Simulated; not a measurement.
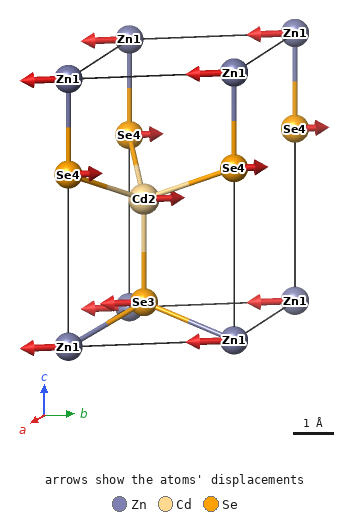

The lowest optical mode of a crystal of ZnCdSe$_{2}$ (a generated structure), space group P3m1 (No. 156), at the zone centre. The red arrows give the relative displacements of the atoms. A ball-and-stick model of the cell of the calculation, seen slightly off an axis.

These are results of DFT PBE, scalar-relativistic, plane waves, PAW, not measurements.

The input:
```yaml
crystal:
  lattice:
    - [4.2044642654, 0.0, 0.0]
    - [-2.1022321327, 3.6411728631, 0.0]
    - [0.0, 0.0, 6.9455625348]
  atoms:
    - { symbol: Zn, position: [0.0, 0.0, 0.0005256372] }
    - { symbol: Cd, position: [0.6666666667, 0.3333333333, 0.494458896] }
    - { symbol: Se, position: [0.6666666667, 0.3333333333, 0.1095790839] }
    - { symbol: Se, position: [0.0, 0.0, 0.6434363729] }
basis:
  ecutwfc: 420
kpoints:
  mp_grid: { grid: [6, 6, 4] }
hamiltonian:
  xc: pbe
scf:
  occupations: { method: fixed }
output:
  eigenvalues: true
phonons:
  method: dfpt
  dielectric: true
  rigid_motions: translations
  eigenvectors: true
  qmesh: [2, 2, 1]
  temperatures: { t_max: 1000, t_step: 100 }
  qpath:
    path:
      - [[0.0, 0.0, 0.0], [0.5, 0.0, 0.0], [0.33333333, 0.33333333, 0.0], [0.0, 0.0, 0.0], [0.0, 0.0, 0.5], [0.5, 0.0, 0.5], [0.33333333, 0.33333333, 0.5], [0.0, 0.0, 0.5]]
      - [[0.5, 0.0, 0.5], [0.5, 0.0, 0.0]]
      - [[0.33333333, 0.33333333, 0.5], [0.33333333, 0.33333333, 0.0]]
    npoints: 8
```

Launched with:
```bash
dft run input.yaml --threads 1 --pin off --max-ram 2560MiB --backend cpu --events-out ev --progress --plain --runs-dir out
```

Frequencies are those without the non-analytic (LO–TO) term.

Q: Is the structure stable against all modes at this point?

A: Yes: this softest mode has a real frequency, and so have all others here. That speaks for this wave vector alone: the rest of the zone isn't judged here. This is the E mode (doubly degenerate; one member of the set is drawn) at 42 cm⁻¹, the lowest optical level, infrared- and Raman-active by symmetry. The Zn and Se (1c) sublattices move against the Cd and Se (1a) sublattices, along b; it mainly bends the Se–Zn, Cd–Se bonds; the kinetic energy is shared as Se 41 %, Cd 30 %, Zn 29 %. Its infrared intensity is 0.0051 (D/Å)²/amu for the set.

Run time: the PBE phonon run behind this took 13 min of wall time on one thread of Intel Xeon at 2.7 GHz, with a peak memory of 1.8 GiB. The host was shared with other jobs. The program was a development build.
